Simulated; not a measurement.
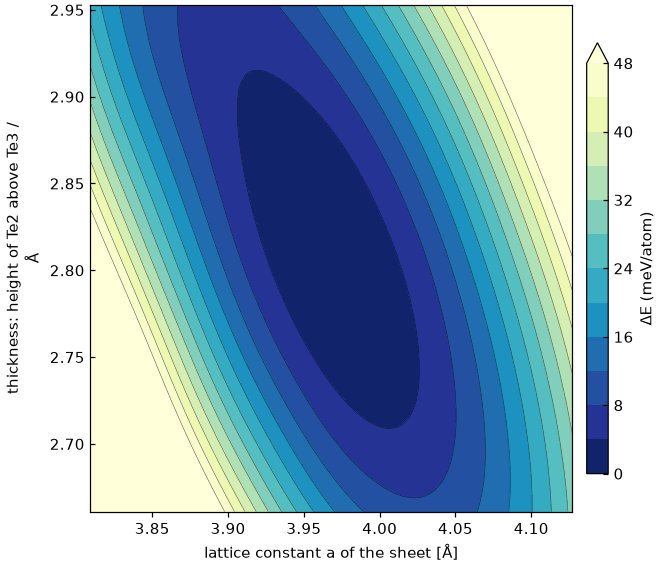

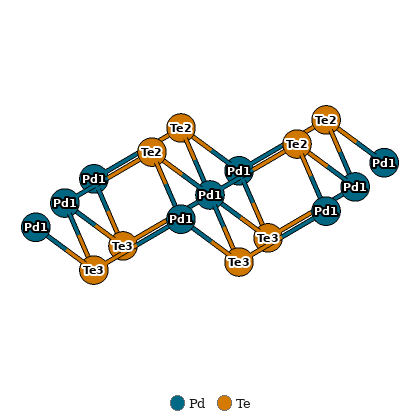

Energy landscape of a two-dimensional sheet of Te₂Pd of the 1T type (3 atoms in the cell). 
- The lattice constant and the thickness of a sheet are varied, nothing relaxed.
- First axis: lattice constant a of the sheet (both vectors scaled alike). Second axis: thickness: height of Te2 above Te3, all heights scaled alike.
- The scan uses a 7 × 7 grid.
- Points are written as (first, second).
- All energies are given in meV/atom relative to the lowest grid point.
- All numbers below come from an electronic-structure code, DFT PBE+D3(BJ), scalar-relativistic, plane waves, PAW. Settings: cutoff 420 eV, k-mesh 12×12×1, gaussian smearing 0.01 eV, no spin polarisation.

The picture shows filled contours, one colour for all values above the top of the scale. Between grid points the surface is interpolated. The second picture is the structure at the lowest point.

Question: Summarise what can be read from the map.

Answer: The lowest grid point is at (3.968 Å, 2.807 Å). No other kind of well shows on this grid. The highest grid point, (3.809 Å, 2.661 Å), lies 129 meV/atom above the lowest. Round the minimum the valley is strongly tilted: raising the first coordinate shifts the best value of the second coordinate downwards (coupling k₁₂/√(k₁₁k₂₂) about 0.7).

The values on the grid:

```tsv
second ↓, first →	3.809	3.862	3.915	3.968	4.021	4.074	4.127
2.953	23	9	6	14	31	57	91
2.904	31	11	4	7	20	43	74
2.855	42	17	3	2	11	31	60
2.807	58	25	6	0	6	22	48
2.758	78	38	13	2	3	16	39
2.709	101	54	23	7	4	13	32
2.661	129	75	38	17	9	14	29
```

Each point was launched as `dft run input.yaml --threads 1 --pin off --max-ram 3072MiB --backend cpu --events-out ev --progress --plain --runs-dir out`. Time for the 49 points that were run: 14 min on 1 thread of Intel(R) Xeon(R) Platinum 8488C (Sapphire Rapids) (shared host).
